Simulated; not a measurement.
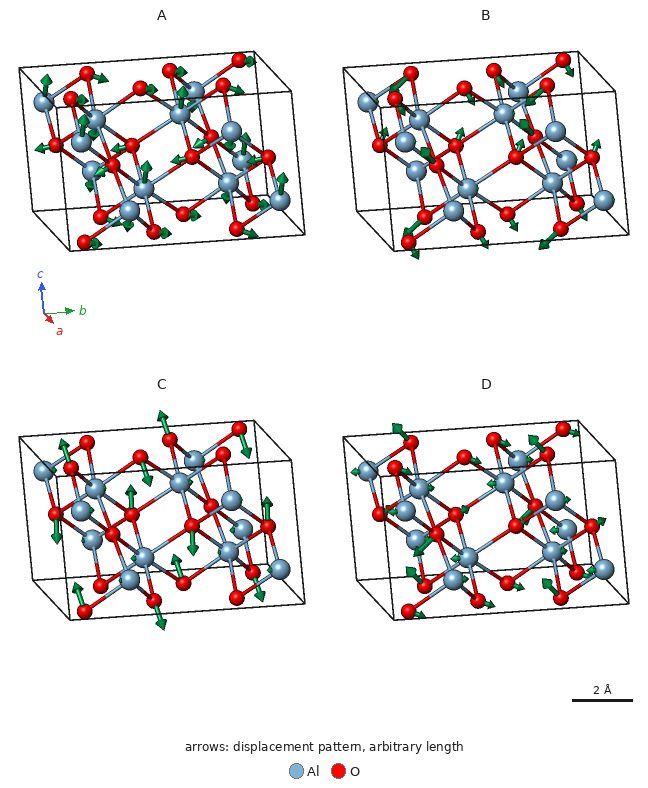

Four optical modes of crystalline Al2O3 (a generated structure) at the zone centre, in no order. The green arrows give the relative displacements of the atoms. The picture is a ball-and-stick view of the conventional cell (2 times the calculation's cell), seen slightly off an axis. Lengths and directions refer to the drawn axes.

All numbers below come from an electronic-structure code, DFT PBE, scalar-relativistic, plane waves, PAW. Settings: plane-wave cutoff 420 eV; k-point mesh 6 × 6 × 6; occupations fixed; no spin polarisation.

Frequencies are those without the non-analytic (LO–TO) term.

> Order them from the lowest to the highest frequency (imaginary ones first).

A (324 cm⁻¹), D (430 cm⁻¹), C (524 cm⁻¹), B (719 cm⁻¹). A, B_u: It stretches the Al–O bonds (2.00 Å); the kinetic energy is shared as Al 69 %, O 31 %. D, A_u: The kinetic energy is shared as O 80 %, Al 20 %. C, A_g: Atoms of one kind move against one another, with no net shift of any sublattice; it stretches short Al–O bonds (1.86 Å); the kinetic energy is shared as O 96 %, Al 4 %. B, A_u: It stretches the Al–O bonds (1.89 Å); the kinetic energy is shared as O 98 %, Al 2 %.

The PBE phonon run behind this needed 14 min of wall time on 4 threads of Arm Neoverse V2, with a peak memory of 1.6 GiB. The command was `dft run input.yaml --threads 4 --pin off --max-ram 8192MiB --backend cpu --events-out ev --progress --plain --runs-dir out`. The host was shared, so the time is rough. The program was a development build.
